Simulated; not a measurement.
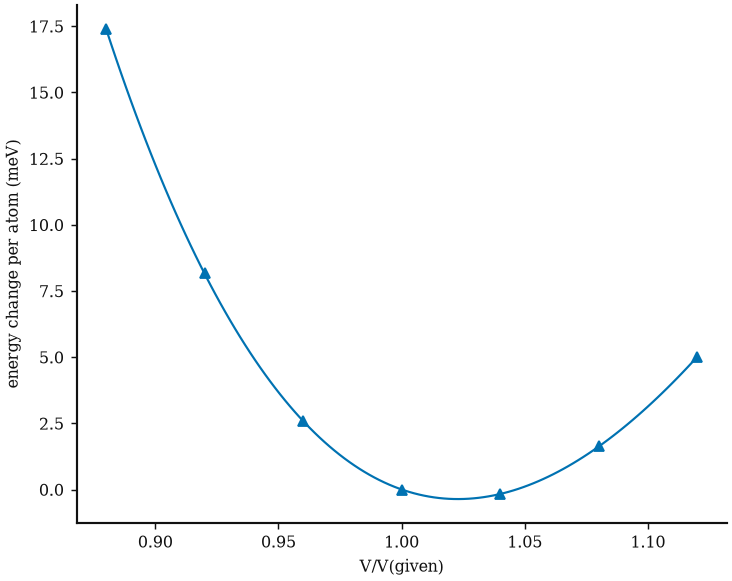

The picture above shows the energy change per atom against V/V(given).

How it was computed, with an electronic-structure code: plane-wave DFT, scalar-relativistic PAW made under PBE with cores redone for the functional, no dispersion; the given relaxed cell is scaled uniformly, energy at zero smearing counts from the unscaled cell, pressure at the given Fermi-Dirac smearing is positive in compression. Level: RPBE, no spin polarisation.

> For which of these solids was it computed?
A. Sc, Im-3m (No. 229), 25.9 Å³/atom
B. Zr, P6_3/mmc (No. 194), 24.0 Å³/atom
C. Yb, Fd-3m (No. 227), 90.3 Å³/atom

C, Yb: energy change per atom from −0.16 meV to 17.40 meV, V0 92.35 Å³/atom, B0 2.42 GPa. The others give: Zr, energy change per atom from 0 meV to 109 meV, V0 24 Å³/atom, B0 86 GPa; Sc, energy change per atom from 0.00 meV to 65.14 meV, V0 25.83 Å³/atom, B0 49.9 GPa.

Run times: 21 timed runs behind this (RPBE equation of state) took 0.79 to 6.3 s of wall time each (median 2.5 s), on 2 threads of Arm Neoverse V1 (where recorded). Some hosts were shared, so the times are rough. The program was a development build.
